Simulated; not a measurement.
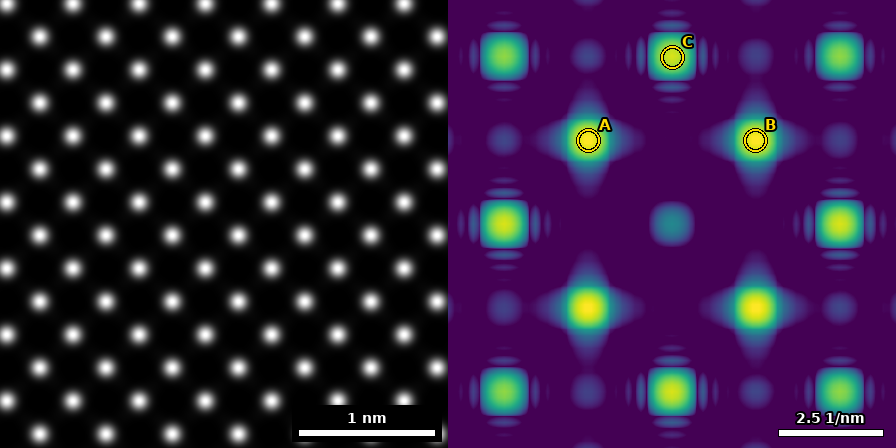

Dark-field STEM-like image of a crystal. Simulated incoherent Z contrast: every atom adds Z^1.7 spread by a probe of 1.08 Å full width; channelling and multiple scattering are left out.

The right panel is the modulus of the image's Fourier transform on a logarithmic scale.

Which lattice spacings do the marked spots stand for, and what angle do A and B enclose?

Answer. A: 3.5 Å, B: 3.5 Å, C: 2.5 Å; A and B enclose about 90°.

The crystal is WO₂ (P4_2/mnm, No. 136) along [001]; the spots are (1 -1 0), (-1 -1 0) and (0 -2 0). Structure: the geometry relaxed with the program, DFT, PAW plane waves, lda+U, spin-orbit; the starting structure was generated, so it need not be a known form of this composition.

The run behind this (6 atoms in its input) took 5.6 min (wall time) on 2 threads of Arm Neoverse V2. The host was shared, and the program was a development build.
